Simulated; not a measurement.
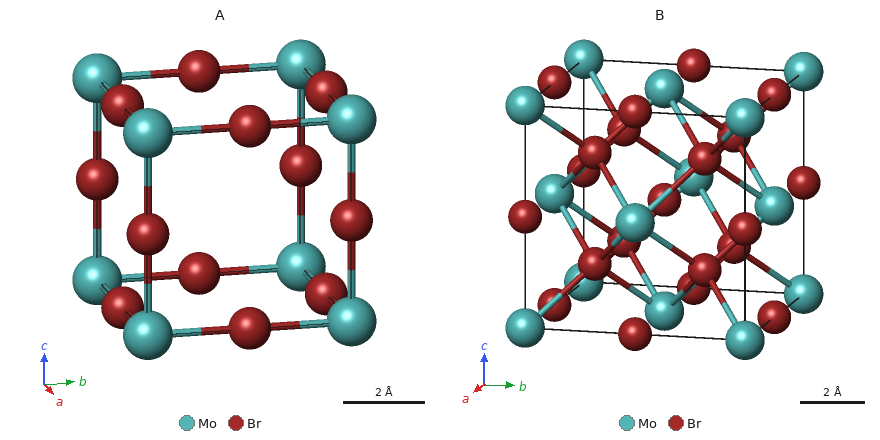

Two structures of MoBr3, each relaxed to rest (conventional cells in solid outline, small ones repeated, not to one scale). Method: DFT PBE, scalar-relativistic, plane waves, PAW, with collinear spins.

What structure does each panel show?

A: ReO₃ type, Pm-3m. B: D0₃ (BiF₃ or Fe₃Al type), Fm-3m.

Which form lies lower?

A is lower, by 814 meV/atom at this level of theory (energies at zero smearing). Volumes: A 35.7, B 22.9 Å³/atom.

One or both may be structure types tried for this composition rather than known phases.

Time and hardware: of two timed runs behind this (PBE cell relaxation), the shorter took 31 s of wall time and the longer 42 s, on one thread of Intel Xeon 6975P-C (Granite Rapids). Shared hosts; development build.
